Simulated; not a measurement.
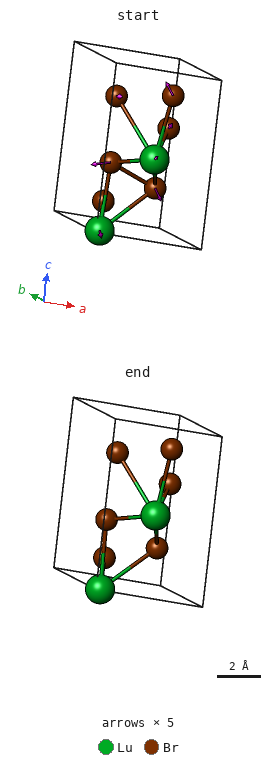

The structure of a crystal of LuBr3 (a generated structure, set up in P1) (coarse preliminary run) before (top) and after (bottom) a relaxation, at one scale. The purple arrows give the displacements (the part carried along by the change of the cell is left out), magnified 5 times.

A ball-and-stick model of the cell of the calculation, reduced to other axes, seen slightly off an axis. Lengths and directions refer to the drawn axes.

All numbers below come from an electronic-structure code, DFT PBE, scalar-relativistic, plane waves, PAW. Set-up: plane-wave cutoff 420 eV; k-point mesh 4 × 4 × 4; occupations gaussian; smearing width 0.1 eV; no spin polarisation; cell and atoms relaxed; force threshold 0.025 eV/Å; at most 60 steps.

Question: What changed between the two?

Answer: The run was cut off at its time limit before it had confirmed the relaxation, so the last structure need not be the relaxed one. The atom that moves furthest relative to the cell is a Br atom (0.20 Å roughly along [−3 −1 0]). By element the largest moves are Br 0.20 Å, Lu 0.09 Å. The drawn cell changes as follows: a 5.020 → 5.083 Å (+1.2 %), b 5.159 → 5.174 Å (+0.3 %), c 8.977 → 9.041 Å (+0.7 %), β 90.1° → 90.7°, γ 118.9° → 118.6°; the volume changes by +2.3 %. Some distances before and after: Br–Br 2.726 → 3.050 Å, Br–Lu 2.660 → 2.829 Å, Br–Lu 3.294 → 3.150 Å, Br–Lu 3.249 → 3.116 Å. Bond angles that change, for instance: Lu–Br–Lu 123.6° → 115.8°, Lu–Br–Lu 101.3° → 107.9°, Lu–Br–Lu 125.0° → 118.5°. The space group stays P1 (No. 1). After 1 geometry step the energy has fallen by 151 meV per atom. The largest force component goes from 2.8 to 0.85 eV/Å. Pressure: 4.31 GPa at the start and 0.97 GPa at the end. Cost: 3.1 min on 1 thread of Intel(R) Xeon(R) Processor @ 2.50GHz (Skylake/Cascade Lake) (shared host), peak memory 0.6 GiB.
